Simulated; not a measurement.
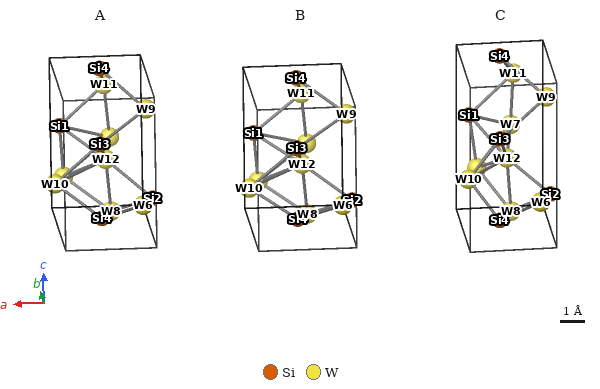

3 geometries from one relaxation of crystalline SiW$_{2}$ (a generated structure, set up in P1) (coarse preliminary run), in shuffled order. Style: ball-and-stick. Shown: the cell of the calculation, from a free direction.

Theory: DFT PBE, scalar-relativistic, plane waves, PAW. Set-up: plane-wave cutoff 420 eV; k-point mesh 6 × 4 × 4; occupations gaussian; smearing width 0.2 eV; no spin polarisation; cell and atoms relaxed; force threshold 0.025 eV/Å; at most 60 steps.

### Order the frames from highest to lowest energy.

C, A, B. They are steps 0, 3, 11, at +526 meV per atom, +82.7 meV per atom relative to the last. Over 8 accepted moves (11 points after the start) the energy falls by 526 meV per atom. The largest force component goes from 5.3 to 0.0039 eV/Å. Pressure: 13.65 GPa at the start and −0.01 GPa at the end. The line search rejected the trial step at point 7 of the run, counted from 0. The SCF was repeated twice at an unchanged geometry on a basis and grid sized afresh for the cell, which shifted the energy by 0.7 meV per atom at most. A W atom moves most relative to the cell: 0.39 Å roughly along [3 −1 0]. By element the largest moves are W 0.39 Å, Si 0.23 Å. The drawn cell changes as follows: a 3.747 → 4.241 Å (+13.2 %), b 6.730 → 6.752 Å (+0.3 %), c 7.365 → 6.332 Å (−14.0 %), α 89.8° → 90.0°, β 91.5° → 90.0°, γ 90.1° → 90.0°; the volume changes by −2.3 %. Near-neighbour distances that change, for instance: W–W 3.955 → 3.166 Å, W–W 3.908 → 3.166 Å, W–W 3.833 → 3.166 Å, W–W 2.569 → 3.196 Å. The space group (tolerance 0.01 Å) goes from P1 (No. 1) to Pmmn (No. 59).

Timing: the PBE cell relaxation behind this (12 atoms in its input) took 6.9 min on one thread of Intel Xeon 6975P-C (Granite Rapids), with a peak memory of 0.81 GiB. Command: `dft run input.yaml --threads 1 --pin off --max-ram 2560MiB --backend cpu --events-out ev --progress --plain --runs-dir out`. The host was shared with other jobs. The program was a development build.
